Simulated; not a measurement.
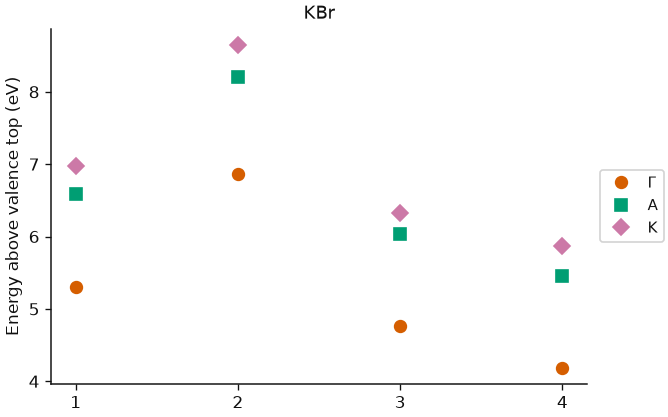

Lowest conduction level at each named k point, counted from the valence-band top at Γ, by several methods on one cell of KBr (wurtzite type before relaxing), space group P6_3/mmc, 4 atoms in the cell, relaxed with r2SCAN; a = 5.619 Å, c = 6.554 Å (hexagonal axes). All runs are without spin-orbit coupling and carry no moments.

### Which column is which method? They are PBE, G0W0@PBE, r2SCAN and HSE06.

1 is HSE06; 2 is G0W0@PBE; 3 is r2SCAN; 4 is PBE.

| method | program | Γ (eV) | A (eV) | K (eV) |
| --- | --- | --- | --- | --- |
| PBE | unnamed code | 4.19 | 5.46 | 5.87 |
| r2SCAN | unnamed code | 4.76 | 6.03 | 6.33 |
| HSE06 | unnamed code | 5.30 | 6.59 | 6.98 |
| G0W0@PBE | unnamed code | 6.86 | 8.21 | 8.65 |

### Does G0W0@PBE shift these levels rigidly from PBE?

The shifts are +2.67 eV at Γ, +2.75 eV at A and +2.78 eV at K, and at points that aren't plotted +2.70 eV (M), +2.73 eV (L) and +2.83 eV (H): over the named points that both runs hold, a spread of 0.16 eV on a mean of 2.74 eV, so one shift describes them well.

Settings. PBE: built-in PAW set, 6×6×4 k mesh, 420 eV cutoff, Fermi-Dirac smearing of 0.02 eV. r2SCAN: built-in PAW set, 6×6×4 k mesh, 500 eV cutoff, fixed occupations. HSE06: built-in PAW set, 6×6×4 k mesh, 420 eV cutoff, fixed occupations. G0W0@PBE: PBE, built-in PAW set, 6×6×2 k mesh, 420 eV cutoff, fixed occupations, G0W0 with empty bands 673, screening cutoff 140 eV and frequency treatment contour deformation.

Spin-orbit coupling is left out, which matters for Br. The usual form of KBr is rocksalt. LDA, GGA and most meta-GGA functionals understate gaps. r2SCAN and HSE06: the PAW data sets were made with another functional. G0W0@PBE: the k mesh is coarse, so the values aren't converged. The GW values are at finite bands, cutoffs and mesh, short of the basis limit.

Run times: 4 timed runs behind this (inputs of 4 atoms) took 1.5 s to 18 min of wall time each, on 2 threads of Intel Xeon Platinum 8259CL (Skylake/Cascade Lake), where recorded. Among them: PBE single point, 1.5 s; r2SCAN single point, 3.5 s; HSE06 single point, 3.2 min. Launch command of the longest: `dft run input.yaml --threads 2 --pin off --max-ram 3686MiB --backend cpu --events-out ev --progress --plain --runs-dir out`. Each time covers all that its run computed. Some hosts were shared with other jobs. The program was a development build.
